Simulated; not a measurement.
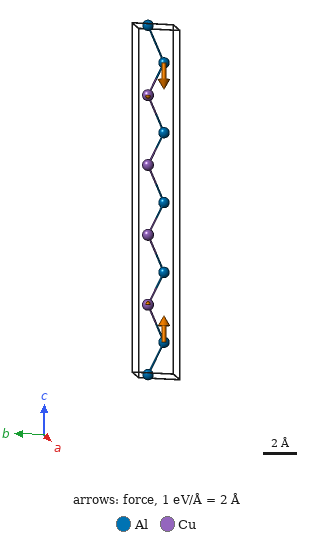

Starting geometry of crystalline Al₃Cu₂ (a generated structure, set up in P-6m2) (coarse preliminary run) with the computed forces as orange arrows. The picture is a ball-and-stick view of the cell of the calculation, seen from a free direction.

All numbers below come from DFT PBE, scalar-relativistic, plane waves, PAW. Settings: plane-wave cutoff 420 eV; k-point mesh 6 × 6 × 1; occupations gaussian; smearing width 0.1 eV; no spin polarisation; cell and atoms relaxed; force threshold 0.04 eV/Å; at most 70 steps.

### Is this structure relaxed? If not, where do the atoms go?

It isn't relaxed: the largest force vector, on Al atoms, is 0.85 eV/Å. The final displacements follow the starting forces only in part (cosine between the two patterns 0.76). The largest moves relative to the cell, 0.31 Å, are those of Al atoms. By element the largest moves are Al 0.31 Å, Cu 0.27 Å. The volume changes by −0.9 %, with a = b 2.763 → 2.806 Å (+1.5 %), c 21.901 → 21.048 Å (−3.9 %). Some distances before and after: Al–Al 2.710 → 2.904 Å, Al–Cu 2.710 → 2.584 Å, Al–Cu 2.710 → 2.630 Å, Cu–Cu 2.763 → 2.806 Å. The space group stays P-6m2 (No. 187). The energy falls by 0.482 eV per cell of the calculation in 3 accepted moves (5 points after the start). Largest force component: 0.85 eV/Å at the start, 0.027 eV/Å at the end. The pressure goes from −1.38 to −0.06 GPa. The line search rejected the trial step at point 3 of the run, counted from 0. The SCF was repeated once at an unchanged geometry on a basis and grid sized afresh for the cell, which shifted the energy by less than 0.05 meV per cell of the calculation at most. The run took 44 s on 1 thread of Arm Neoverse V2, on a shared host, peak memory 0.37 GiB.

Limits of the set-up: the k-point mesh is coarse for a cell with partly filled bands.
